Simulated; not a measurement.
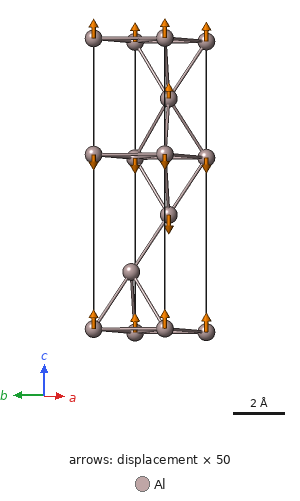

This is a relaxation of a crystal of Al (a generated structure, set up in P-3m1). The starting structure is drawn; orange arrows show the displacements (the part carried along by the change of the cell is left out), magnified 50 times.

Style: ball-and-stick. Shown: the cell of the calculation, from a free direction.

Case: stacking ABCAC.

Level of theory: DFT PBEsol, scalar-relativistic, plane waves, PAW. (plane-wave cutoff 420 eV; k-point mesh 18 × 18 × 4; occupations gaussian; smearing width 0.1 eV; no spin polarisation; cell and atoms relaxed; force threshold 0.01 eV/Å; at most 45 steps)

### Describe the change and its energy.

The largest moves relative to the cell, 0.016 Å, are those of Al atoms. The drawn cell changes as follows: a = b 2.851 → 2.852 Å (0.0 %), c 11.591 → 11.530 Å (−0.5 %); the volume changes by −0.4 %. Some distances before and after: Al–Al 2.843 → 2.821 Å, Al–Al 2.843 → 2.854 Å. The space group stays P-3m1 (No. 164). After 2 accepted moves (3 points after the start) the energy has fallen by 2.8 meV per cell of the calculation. The largest force component goes from 0.058 to 0.00064 eV/Å. Pressure: −0.37 GPa at the start and −0.01 GPa at the end. At 1 point the geometry stayed and the basis and grid were re-selected for the new cell (energy shift of 0.1 meV per cell of the calculation at most each time). The run took 11 s on 4 threads of Arm Neoverse V1, with other jobs on the host, peak memory 0.46 GiB.
